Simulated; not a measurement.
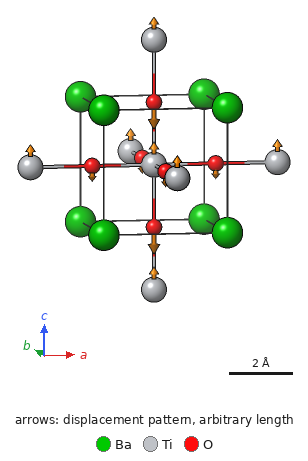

One vibrational mode of crystalline BaTiO₃ (a generated structure) at a fixed volume at the zone centre. The orange arrows are the displacements of the atoms (eigenvector over the root of the mass), of arbitrary overall length and sign. Style: ball-and-stick. Shown: the cell of the calculation, slightly off an axis. Only the shorter bonds are drawn.

The calculation used DFT PBE, scalar-relativistic, plane waves, PAW.

Input
```yaml
crystal:
  lattice:
    - [4.02, 0.0, 0.0]
    - [0.0, 4.02, 0.0]
    - [0.0, 0.0, 4.02]
  atoms:
    - { symbol: Ba, position: [0.0, 0.0, 0.0] }
    - { symbol: Ti, position: [0.5, 0.5, 0.5] }
    - { symbol: O, position: [0.5, 0.5, 0.0] }
    - { symbol: O, position: [0.5, 0.0, 0.5] }
    - { symbol: O, position: [0.0, 0.5, 0.5] }
basis:
  ecutwfc: 420
kpoints:
  mp_grid: { grid: [8, 8, 8] }
hamiltonian:
  xc: pbe
scf:
  occupations: { method: fixed }
output:
  eigenvalues: true
phonons:
  method: dfpt
  dielectric: true
  rigid_motions: translations
  eigenvectors: true
```

Run as
```bash
dft run input.yaml --threads 2 --pin off --max-ram 6144MiB --backend cpu --events-out ev --progress --plain --runs-dir out
```

Frequencies are those without the non-analytic (LO–TO) term.

Question: Describe the mode and give its frequency.

Answer: This is the T₁u mode (triply degenerate; one member of the set is drawn) at 244i cm⁻¹, the lowest optical level, infrared-active by symmetry. The Ba atoms hardly move; it stretches short O–Ti bonds (2.01 Å); the kinetic energy is shared as O 55 %, Ti 45 %. The frequency is imaginary, so the structure is unstable against this distortion. Freezing in the drawn pattern lowers the space group from Pm-3m to P4mm (No. 99). Its infrared intensity is 260 (D/Å)²/amu for the set.

Cost: the PBE phonon run behind this needed 1.8 min (wall time) on 2 threads of virtual AMD Turin (Zen 5), with a peak memory of 1.5 GiB. The host was shared, so the time is rough. The program was a development build.
